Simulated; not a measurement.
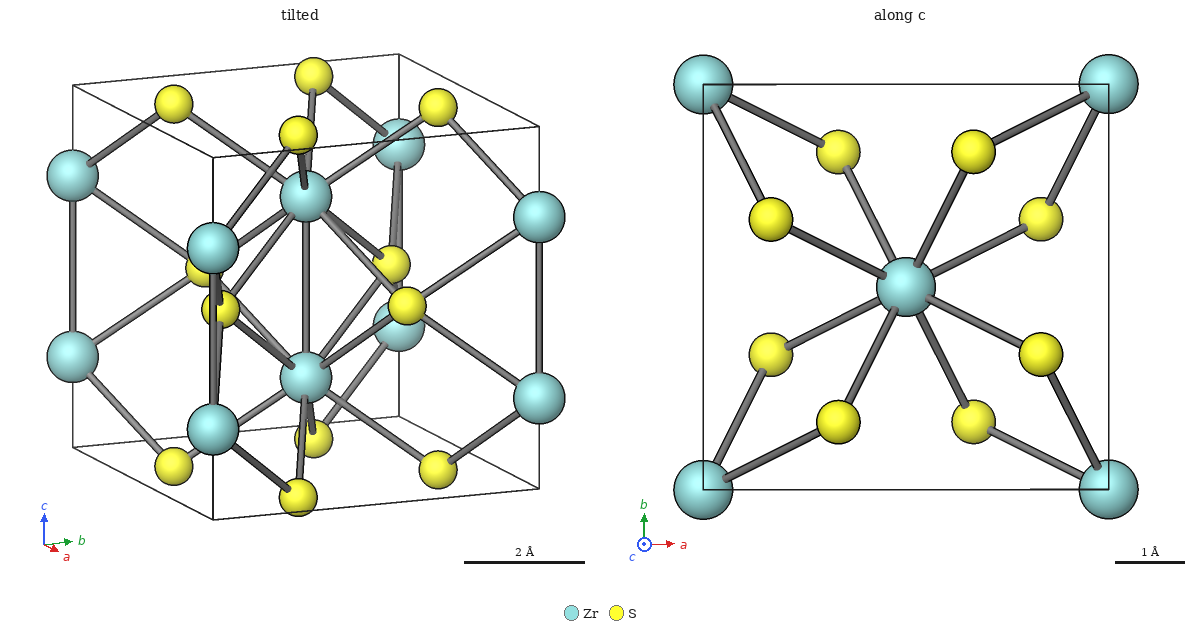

Crystal structure, ball-and-stick style, seen slightly off an axis and along the c axis. The drawn cell (a repeat of the simulation cell) is outlined; an atom on or near a face, edge or corner is repeated at each equivalent position. Cell: a = 5.93 Å, b = 5.93 Å, c = 6.20 Å, α = 90.00°, β = 90.00°, γ = 89.94°.

The cell started as a structure type filled with these elements by a generator (whether the compound takes this form wasn't checked). Earlier steps of the study may have refined or changed the cell and positions. A calculation with the program used it as input.

> Summary of the structure:

Chemical formula ZrS$_{2}$. Within 0.01 Å the space group is I4/mcm (No. 140), body-centred tetragonal. Counting shared atoms by their share gives 4 Zr, 8 S, or 12 atoms. The neighbours of Zr are eight S and two Zr (about 2.7 Å to S, 3.1 Å to Zr). S is coordinated by four Zr at about 2.7 Å. The bonds build a three-dimensional framework.

Computational set-up: DFT PBE, scalar-relativistic, plane waves, PAW, 420 eV cutoff, k-points about 0.15 Å⁻¹ apart, Gaussian smearing of 0.1 eV, no spin polarisation.

> Is the electronic structure metallic or gapped?

No gap: in this calculation bands cross the Fermi level.

> How charged are the atoms, by the Bader scheme?

Zr +1.85 e; S -0.92 e.

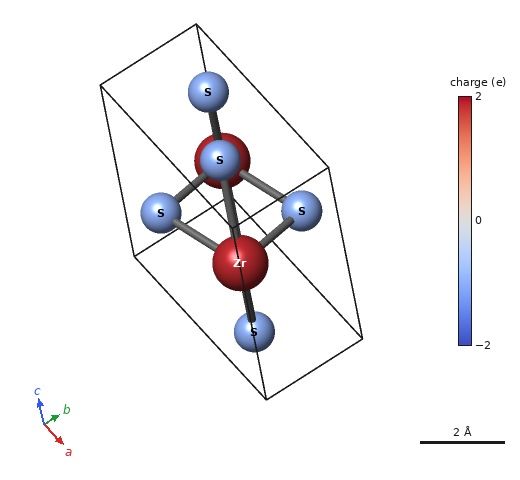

The atoms coloured by those charges. The run's cell of 6 atoms is drawn in a reduced setting, so axes and origin can differ from the first picture.

> Is the structure relaxed at this level of theory?

Yes. All forces vanish to within 0.01 eV/Å. The pressure is 0.0 GPa, close to zero.

Time and hardware: the PBE single point behind this (6 atoms in its input) took 1.9 min (wall time) on one thread of Intel Xeon Platinum 8375C (Ice Lake), with a peak memory of 1 GiB. The command was `dft run input.yaml --threads 1 --pin off --max-ram 2560MiB --backend cpu --events-out ev --progress --plain --runs-dir out`. The host was shared with other jobs. The program was a development build.
